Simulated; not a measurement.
**Geometry relaxation, with input and output: Al₂Ru**

- system: Al₂Ru (Pmmm, 3 atoms in the cell)
- method: DFT PBE, scalar-relativistic, plane waves, PAW, no spin polarisation

The structure was made by a generator, so it may or may not be a known phase. Figures and captions count atoms from 1; the log counts them from 0 in places.

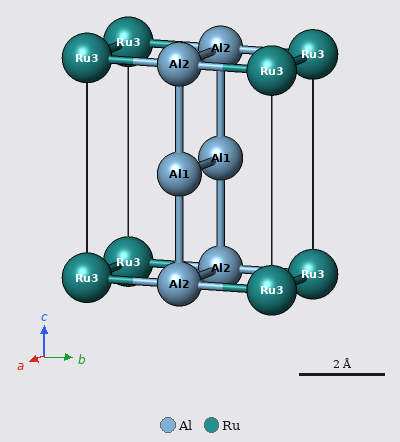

Figure 1. The input geometry (ball-and-stick view of the cell of the calculation, seen slightly off an axis; atoms are numbered from 1 in the order of the input).

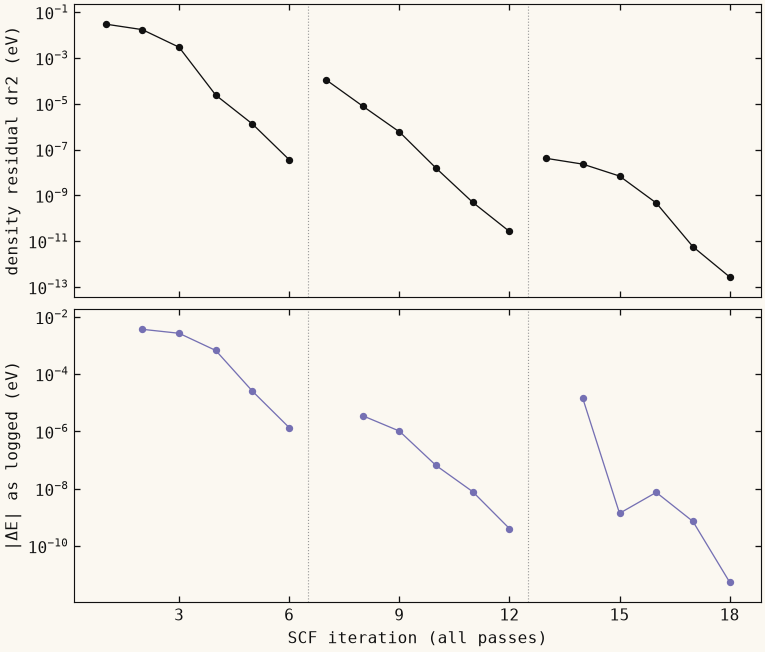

Figure 2. Convergence of the self-consistent field: density residual dr2 and size of the energy change against the SCF iteration. The dotted lines part the SCF passes of the relaxation: geometry steps, rejected trials and re-solves on a re-selected basis. The passes take 6, 6 and 6 iterations.

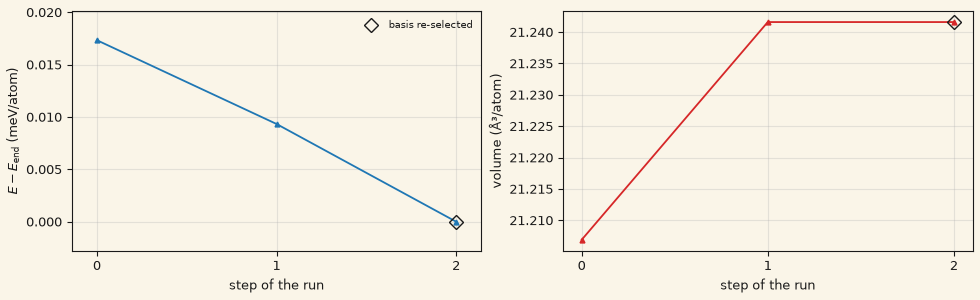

Figure 3. Progress of the relaxation, step by step (the first geometry is step 0 here and step 1 in the log). Over 1 geometry step the energy falls by next to nothing (0.0 meV per atom). All forces vanish by symmetry, so only the cell relaxes. Pressure: 0.12 GPa at the start and 0.01 GPa at the end. The atoms keep their places relative to the cell (all moves are under 0.005 Å). A last SCF at the same geometry on a re-selected plane-wave basis shifts the energy by next to nothing (0.0 meV per atom).

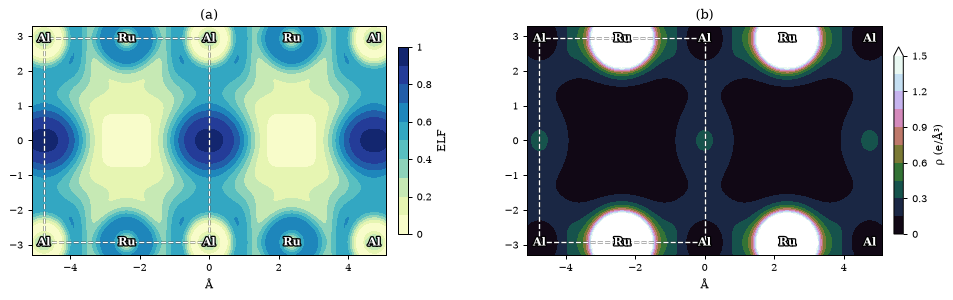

Figure 4. (a) electron localisation function; (b) valence pseudo-density on the (101) plane of the conventional cell. Al–Ru (2.38 Å): the density is about 0.52 e/Å³ at the midpoint; the ELF is about 0.40 at the midpoint; no shared electron pair. Away from the nuclei the density in this plane falls to 0.02 e/Å³ at its lowest. The strong features right at Ru lie inside the PAW spheres (semicore, d or f shells) and say nothing about bonding. The plotted fields are those of the smooth pseudo-waves, so they aren't physical inside the PAW spheres.

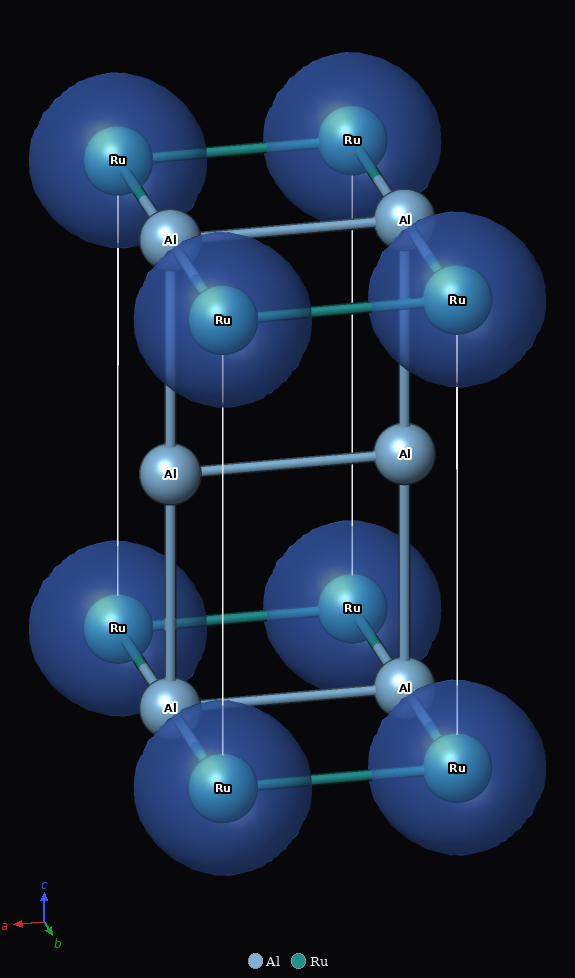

Figure 5. Isosurface of the valence pseudo-density at 1 e/Å³ (blue), seen at an oblique angle. Sticks mark near contacts. The outline is the cell set on symmetry axes. At this value the density breaks into separate islands; it holds about 55 % of the electrons treated as valence (semicore included). It is pinched off along the Al–Ru (2.38 Å), Al–Al (2.54 Å), Ru–Ru (2.54 Å) and Al–Al (2.64 Å) contacts. On the grid the lowest density along these lines, outside the cores, is 0.37 e/Å³ (Al–Ru, 2.38 Å), 0.31 e/Å³ (Al–Al, 2.54 Å), 0.51 e/Å³ (Ru–Ru, 2.54 Å) and 0.23 e/Å³ (Al–Al, 2.64 Å).

The input that produced these results follows, with the program's output.

The input
```yaml
crystal:
  lattice:
    - [2.5336366181, 0.0, 0.0]
    - [0.0, 4.7507438081, 0.0]
    - [0.0, 0.0, 5.285575253]
  atoms:
    - { symbol: Al, position: [0.0, 0.5, 0.5] }
    - { symbol: Al, position: [0.0, 0.5, 0.0] }
    - { symbol: Ru, position: [0.0, 0.0, 0.0] }
basis:
  ecutwfc: 420
kpoints:
  mp_grid: { grid: [18, 10, 10] }
hamiltonian:
  xc: pbe
scf:
  occupations: { method: gaussian, width: 0.1 }
output:
  forces: true
  stress: true
  eigenvalues: true
  write_density: true
  write_potential: true
  elf: true
  volumetric_format: npy
relax:
  adjacent_minimum: "off"
  f_tol: 0.01
  max_steps: 80
  cell: { stress_tol: 0.05 }
```

Launched with:
```bash
dft run input.yaml --threads 1 --pin off --max-ram 2560MiB --backend cpu --events-out ev --progress --plain --runs-dir out
```

Log
```
Engine: dft, x86_64-unknown-linux-gnu
Pseudopotentials: kind: paw
Pseudopotential: Al, paw, valence charge 3, recommended cutoff 420 eV (normal), Al.paw
Pseudopotential: Ru, paw, valence charge 16, recommended cutoff 420 eV (normal), Ru.paw
Functional definition: PBE
  parameter kappa = 0.804
  parameter beta = 0.06672455060314922
  exchange = pbe_x(kappa = kappa, mu = beta*pi^2/3)
  correlation = pbe_c(beta = beta)
Crystal: 3 atoms, lattice volume = 63.621 Å³
Basis set: ecut = 420 eV, 1235 PW (Γ), exchange–correlation on 36×64×72 points (8 copies of the dense FFT grid, shifted against one another)
Bands: 15, of which v1, the nominal top of the filled ones, is band 11 counted from 1 (10 counted from 0)
Symmetry: 8 space group operations
Space group: Pmmm (ITA 47), of the structure as read, at distance tolerance 4.0e-5 Å
k-points: 360 of 1800
Non-local potential: Al, projectors of the file, l = 0: 2, l = 1: 2, l = 2: 1
Non-local potential: Ru, projectors of the file, l = 0: 3, l = 1: 2, l = 2: 2, l = 3: 1
PAW form: soft (Blöchl's): semilocal exchange-correlation on the pseudo side does not see the compensation charge
PAW one-centre angular grid: Al, 110 points (default); XC on 64 Gauss nodes
PAW one-centre angular grid: Ru, 590 points (default); XC on 64 Gauss nodes
Initial density: superposition of atomic densities (neutral atoms: chi_scale 0, normalization atom), corrected by the library's trained network
Initial wavefunctions: pseudopotential atomic-orbital guess
Functional: x = pbe(κ = 0.804, μ = 0.2195149727645171), c = pbe(β = 0.06672455060314922)
SCF iter   1: F=—  HF=-6950.974774 eV  |F-HF|=—  |Δ(HF+E_count)|=         —  Δρ=9.23e-3  dr2=3.01e-2  ethr=1.77e-3  ⟨swp⟩=5.3  Hψ=29946  notcnv=0
preconditioner: auto → none  [metal: Δε(μ)=0.003 eV  Ē_g=4.972 eV  σ=0.100 eV  W_gap=0.02  n_scr=8 (ndim 8)  ℏωp=17.4 eV  f_vac=0.000  D(μ)=2.16/eV (n_scr^D=10)  sad-step TF]
SCF iter   2: F=—  HF=-6950.971105 eV  |F-HF|=—  |Δ(HF+E_count)|=   3.67e-3  Δρ=4.84e-3  dr2=1.73e-2  ethr=1.37e-4  ⟨swp⟩=1.0  Hψ=8281  notcnv=0
SCF iter   3: F=—  HF=-6950.968439 eV  |F-HF|=—  |Δ(HF+E_count)|=   2.67e-3  Δρ=1.56e-3  dr2=2.96e-3  ethr=7.87e-5  ⟨swp⟩=2.1  Hψ=7452  notcnv=0
SCF iter   4: F=—  HF=-6950.967770 eV  |F-HF|=—  |Δ(HF+E_count)|=   6.70e-4  Δρ=2.71e-4  dr2=2.39e-5  ethr=1.35e-5  ⟨swp⟩=2.4  Hψ=7624  notcnv=0
SCF iter   5: F=—  HF=-6950.967795 eV  |F-HF|=—  |Δ(HF+E_count)|=   2.53e-5  Δρ=6.47e-5  dr2=1.31e-6  ethr=1.09e-7  ⟨swp⟩=2.3  Hψ=8263  notcnv=0
SCF iter   6: F=-6950.967796 eV  HF=-6950.967796 eV  |F-HF|=4.85e-9  |Δ(HF+E_count)|=   1.36e-6  Δρ=9.63e-6  dr2=3.63e-8  ethr=4.55e-10  ⟨swp⟩=7.6  Hψ=37912  notcnv=0
the search or the solves at the SCF's close seem to have found levels that the self-consistency loop had missed (the run counts 1). By its estimate they hold under 1e-12 electrons; where the run keeps them, the occupations were computed again with them
SCF 1 converged in 6 iterations: F = -6950.967796 eV  dr2 = 3.63e-8
  greatest PAW one-centre occupation: 0.999 electrons in one spin orbital (limit 2), on the Ru atom at site 2 (counted from 0), in its partial waves of l = 0
relax step   1: F+E_penalty+E_count = -6950.96779643 eV  Δ(F+E_penalty+E_count) = +0.000e0 eV  max|allowed force component| = 9.861e-32 eV/Å  Δτ_max = 0.0000 Å  P = +0.123 GPa  Ω = 63.621 Å³  (6 SCF iters, dr2 threshold 1.00e-7 eV, accepted)
Crystal: 3 atoms, lattice volume = 63.725 Å³
Initial density: handed on by an earlier stage of this run
Initial wavefunctions: those handed on with the density
iter 1 solved again at ethr=5.17e-7 eV; its pass at ethr=3.10e-3 eV (dr2=1.14e-4 eV) is discarded
SCF iter   1: F=—  HF=-6950.967818 eV  |F-HF|=—  |Δ(HF+E_count)|=         —  Δρ=2.53e-4  dr2=1.13e-4  ethr=5.17e-7  ⟨swp⟩=2.9  Hψ=32120  notcnv=0
preconditioner: auto → none  [metal: Δε(μ)=0.007 eV  Ē_g=4.966 eV  σ=0.100 eV  W_gap=0.04  n_scr=8 (ndim 8)  ℏωp=17.4 eV  f_vac=0.000  D(μ)=2.24/eV (n_scr^D=12)]
SCF iter   2: F=—  HF=-6950.967821 eV  |F-HF|=—  |Δ(HF+E_count)|=   3.54e-6  Δρ=7.24e-5  dr2=8.00e-6  ethr=5.12e-7  ⟨swp⟩=1.0  Hψ=5400  notcnv=0
SCF iter   3: F=—  HF=-6950.967820 eV  |F-HF|=—  |Δ(HF+E_count)|=   1.03e-6  Δρ=2.21e-5  dr2=5.99e-7  ethr=3.64e-8  ⟨swp⟩=1.0  Hψ=5409  notcnv=0
iter 4 did not close the SCF: its close was put off for the readings that it lacked (scf_convergence_deferred on its scf_iter line)
SCF iter   4: F=-6950.967820 eV  HF=-6950.967820 eV  |F-HF|=4.53e-9  |Δ(HF+E_count)|=   6.48e-8  Δρ=6.25e-6  dr2=1.56e-8  ethr=2.72e-9  ⟨swp⟩=2.2  Hψ=7112  notcnv=0
iter 5 did not close the SCF: its close was put off for the readings that it lacked (scf_convergence_deferred on its scf_iter line)
SCF iter   5: F=-6950.967820 eV  HF=-6950.967820 eV  |F-HF|=2.37e-10  |Δ(HF+E_count)|=   7.86e-9  Δρ=1.00e-6  dr2=4.99e-10  ethr=7.10e-11  ⟨swp⟩=2.0  Hψ=7783  notcnv=0
SCF iter   6: F=-6950.967820 eV  HF=-6950.967820 eV  |F-HF|=2.00e-11  |Δ(HF+E_count)|=  4.06e-10  Δρ=2.55e-7  dr2=2.67e-11  ethr=2.27e-12  ⟨swp⟩=4.7  Hψ=27605  notcnv=0
SCF 2 converged in 6 iterations: F = -6950.967820 eV  dr2 = 2.67e-11
relax step   2: F+E_penalty+E_count = -6950.96782000 eV  Δ(F+E_penalty+E_count) = -2.358e-5 eV  max|allowed force component| = 3.205e-30 eV/Å  Δτ_max = 0.0000 Å  P = +0.005 GPa  Ω = 63.725 Å³  energy of the carried Pulay correction = -2.797e-5 eV  (6 SCF iters, dr2 threshold 1.13e-7 eV, accepted)
Initial wavefunctions: pseudopotential atomic-orbital guess (no wavefunctions were taken with the density)
iter 1 solved again at ethr=1.86e-7 eV; its pass at ethr=3.10e-3 eV (dr2=4.08e-5 eV) is discarded
SCF iter   1: F=—  HF=-6950.967834 eV  |F-HF|=—  |Δ(HF+E_count)|=         —  Δρ=6.42e-6  dr2=4.16e-8  ethr=1.86e-7  ⟨swp⟩=3.4  Hψ=45025  notcnv=0
preconditioner: auto → none  [metal: Δε(μ)=0.007 eV  Ē_g=4.966 eV  σ=0.100 eV  W_gap=0.04  n_scr=8 (ndim 8)  ℏωp=17.4 eV  f_vac=0.000  D(μ)=2.23/eV (n_scr^D=12)]
SCF iter   2: F=—  HF=-6950.967848 eV  |F-HF|=—  |Δ(HF+E_count)|=   1.41e-5  Δρ=4.15e-6  dr2=2.32e-8  ethr=1.89e-10  ⟨swp⟩=2.8  Hψ=10328  notcnv=0
SCF iter   3: F=—  HF=-6950.967848 eV  |F-HF|=—  |Δ(HF+E_count)|=   1.38e-9  Δρ=2.61e-6  dr2=7.00e-9  ethr=1.06e-10  ⟨swp⟩=1.0  Hψ=5400  notcnv=0
SCF iter   4: F=—  HF=-6950.967848 eV  |F-HF|=—  |Δ(HF+E_count)|=   7.44e-9  Δρ=7.65e-7  dr2=4.68e-10  ethr=3.18e-11  ⟨swp⟩=1.0  Hψ=5402  notcnv=0
iter 5 did not close the SCF: its close was put off for the readings that it lacked (scf_convergence_deferred on its scf_iter line)
SCF iter   5: F=-6950.967848 eV  HF=-6950.967848 eV  |F-HF|=1.82e-12  |Δ(HF+E_count)|=  7.19e-10  Δρ=9.42e-8  dr2=5.75e-12  ethr=2.13e-12  ⟨swp⟩=1.3  Hψ=5888  notcnv=0
SCF iter   6: F=-6950.967848 eV  HF=-6950.967848 eV  |F-HF|=0.00e0  |Δ(HF+E_count)|=  5.46e-12  Δρ=2.46e-8  dr2=2.75e-13  ethr=1.00e-12  ⟨swp⟩=4.5  Hψ=23004  notcnv=0
SCF 3 converged in 6 iterations: F = -6950.967848 eV  dr2 = 2.75e-13
relax step   3: F+E_penalty+E_count = -6950.96784850 eV  Δ(F+E_penalty+E_count) = -2.849e-5 eV  max|allowed force component| = 3.238e-30 eV/Å  Δτ_max = 0.0000 Å  P = +0.005 GPa  Ω = 63.725 Å³  stress off target by 1.06e-2 GPa  SCF on the basis re-selected at this cell (its energy is not comparable with the rows above)  (6 SCF iters)
basis re-selected at this cell: Δ(F+E_penalty+E_count) = -2.849e-5 eV, ΔP = +0.000 GPa vs the last step (what re-selecting the basis moved, of the pressure what is left beyond the Pulay correction that the steps carried, after the strain that the cell walked since its last selection, with what the two solves' SCF thresholds leave and, on support functions, any second-order correction that the steps lacked; it is no measure of the basis error at this ecutwfc). This SCF's stress stands 1.06e-2 GPa from its target on what of the cell is left free (relax.cell.stress_tol is 5.00e-2 GPa) and its largest allowed force component is 3.24e-30 eV/Å (relax.f_tol is 1.00e-2 eV/Å): within both
SCF converged after 6 iterations
Free energy (F): -6950.967848 eV
Harris-Foulkes:  -6950.967848 eV  (|F-HF|=0.00e0)
Internal energy: -6950.956686 eV  (E = F + TS)
E sigma→0 (E₀):  -6950.962267 eV
Entropy (-TS):   -0.011162 eV (-3.721 meV/atom)
Fermi energy:    7.613337 eV
--- Per-component energies (eV) ---
  E_band       = -268.956978
  E_kinetic    = 557.706058
  E_local      = -2904.551626  (includes V_loc(G=0)·N_el)
  E_nonlocal   = 368.635922
  E_hartree    = 1116.531170
  E_xc         = -266.527023
  E_vxc        = -292.223034  (∫ρ·V_xc dr)
  E_paw        = -4397.216123  (= ΣΔE_a)
  E_vpaw       = -231.586440  (= ΣTr[D̂ρ^β])
  E_aug_tail   = -0.000177  (compensation charges beyond the density's cutoff)
  E_ewald      = -1425.534888
  E_smearing   = -0.011162  (= −TS)
  E_closure    = 0.000000  (closes the sum)
  Σ components = -6950.967848   (vs F -6950.967848, Δ=0.00e0)
--- Forces (eV/Å), atoms counted from 1 ---
  atom   1  Al     0.00000000     0.00000000     0.00000000
  atom   2  Al     0.00000000     0.00000000     0.00000000
  atom   3  Ru    -0.00000000     0.00000000     0.00000000
  max |Σ_I F_I| component: 6.41e-31 eV/Å
--- Stress (GPa, compression-positive) ---
        0.010629      -0.000000       0.000000
       -0.000000      -0.004851       0.000000
        0.000000       0.000000       0.010575
  P = ⅓ Tr σ = 0.0055 GPa (0.055 kbar)
--- Band table (eV; the first three rows and the last of 360) ---
  k-point 0: bands = ["-64.5382", "-34.6006", "-34.3088", "-34.2774", "-1.3072", "3.1294", "3.6122", "4.3101", "5.7197", "6.2521", "6.9906", "8.2560", "8.7268", "9.5722", "10.6119"]
  k-point 1: bands = ["-64.5382", "-34.6006", "-34.3089", "-34.2774", "-1.2594", "2.7061", "3.6102", "4.7284", "5.6493", "6.3534", "7.1032", "8.2561", "8.7265", "9.5966", "10.4988"]
  k-point 2: bands = ["-64.5382", "-34.6006", "-34.3089", "-34.2775", "-1.1184", "2.0147", "3.6108", "5.3495", "5.5230", "6.5663", "7.4785", "8.2562", "8.7257", "9.6756", "10.2211"]
  k-point 359: bands = ["-64.4216", "-35.2038", "-34.4977", "-34.2059", "3.1324", "4.9759", "5.4299", "5.5702", "6.1053", "6.2088", "7.8925", "8.3705", "8.4686", "10.2521", "10.7959"]
--- Relaxed structure (2 steps of the walk, 2 accepted, 1 SCFs on fresh bases) ---
  F+E_penalty+E_count = -6950.96784850 eV   max|allowed force component| = 3.238e-30 eV/Å   (the final SCF, on the basis selected at the relaxed cell)
  cell:  # Å, volume = 63.7248 Å³
    - [2.5355290137598407, 0.0, 0.0]
    - [0.0, 4.751455110718952, 0.0]
    - [0.0, 0.0, 5.2894830128251185]
  atoms:
    - { symbol: Al, position: [0.0, 0.5, 0.5] }
    - { symbol: Al, position: [0.0, 0.5, 0.0] }
    - { symbol: Ru, position: [0.0, 0.0, 0.0] }
```

Trajectory as extended XYZ (Å, eV, eV/Å), 3 frames, from step=1 to step=3
```
3
Lattice="2.5336 0.0000 0.0000 0.0000 4.7507 0.0000 0.0000 0.0000 5.2856" Properties=species:S:1:pos:R:3:forces:R:3 step=1 energy=-6950.96780 pressure_GPa=0.12
Al    0.0000    2.3754    2.6428    0.0000   0.0000   0.0000
Al    0.0000    2.3754    0.0000    0.0000   0.0000   0.0000
Ru    0.0000    0.0000    0.0000    0.0000   0.0000   0.0000
3
Lattice="2.5355 0.0000 0.0000 0.0000 4.7515 0.0000 0.0000 0.0000 5.2895" Properties=species:S:1:pos:R:3:forces:R:3 step=2 energy=-6950.96782 pressure_GPa=0.01
Al    0.0000    2.3757    2.6447    0.0000   0.0000   0.0000
Al    0.0000    2.3757    0.0000    0.0000   0.0000   0.0000
Ru    0.0000    0.0000    0.0000    0.0000   0.0000   0.0000
3
Lattice="2.5355 0.0000 0.0000 0.0000 4.7515 0.0000 0.0000 0.0000 5.2895" Properties=species:S:1:pos:R:3:forces:R:3 step=3 energy=-6950.96785 pressure_GPa=0.01
Al    0.0000    2.3757    2.6447    0.0000   0.0000   0.0000
Al    0.0000    2.3757    0.0000    0.0000   0.0000   0.0000
Ru    0.0000    0.0000    0.0000    0.0000   0.0000   0.0000
```

Summary

```tsv
quantity	value
outcome	converged
space group (tolerance 0.01 Å)	Pmmm (47)
electrons treated	22
free energy	−6950.9678 eV
Fermi energy	7.613 eV
gap on the k-point mesh	none (metallic)
pressure	0.01 GPa
final volume	63.72 Å³
largest force (length of the vector) at the end	under 0.001 eV/Å
final cell	a = 2.536 Å, b = 4.751 Å, c = 5.289 Å, α = 90.00°, β = 90.00°, γ = 90.00°
hardware	1 thread of Intel Xeon @ 2.50GHz (Skylake/Cascade Lake), 32 GiB of memory available, shared host
wall time	53 s
peak memory	0.66 GiB
```
